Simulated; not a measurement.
```
C
1.0
     5.67456    0.00000    0.00000
    -2.83728    4.91431    0.00000
     0.00000    0.00000    1.22924
C
3
Cartesian
  0.0000 0.0000 0.0000
  0.0000 3.2762 0.6146
  2.8373 1.6381 0.6146
```

Space group P6/mmm; set up as C, omega (AlB2-type); a generated structure, not necessarily the stable one; changed on purpose from its base cell (volume × 0.88); computed pressure about 28 GPa in this cell.

The calculation used an electronic-structure code, DFT, PBEsol, plane waves (420 eV) with PAW, scalar-relativistic.

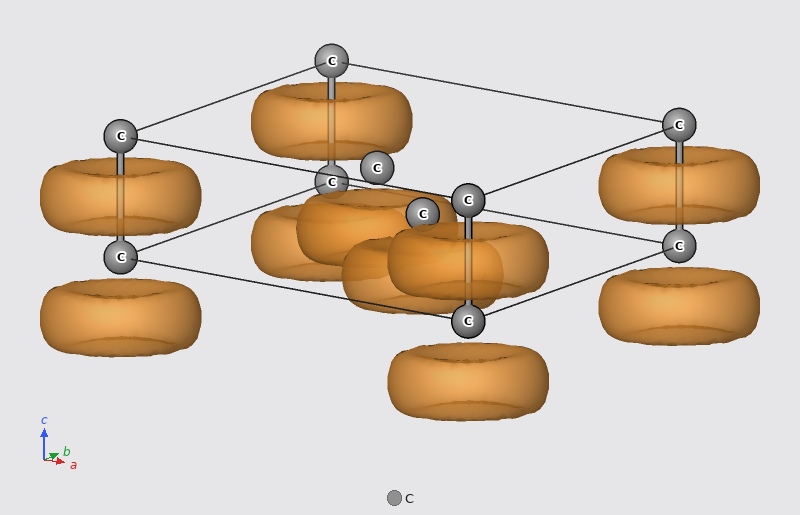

C. Isosurface of the ELF at 0.75 (orange), seen slightly off an axis. Only the valence region is drawn (cores and ρ < 0.01 e/Å³ removed). Sticks mark near contacts.

**Where are the electrons localised?**

The ELF exceeds this value in three regions between bonded C–C atoms, counted in one cell of 3 atoms. Regions shared between cells count once.

Values along some short contacts:
C–C (1.23 Å): the ELF peaks at about 0.90 between the atoms.

**Metal or insulator at this level of theory?**

It is gapless in this calculation (a metal or semimetal).

Cost: the PBEsol equation of state behind this (3 atoms in its input) took 1.6 s on 2 threads of Arm Neoverse V2. The host was shared, so the time is rough. The program was a development build.
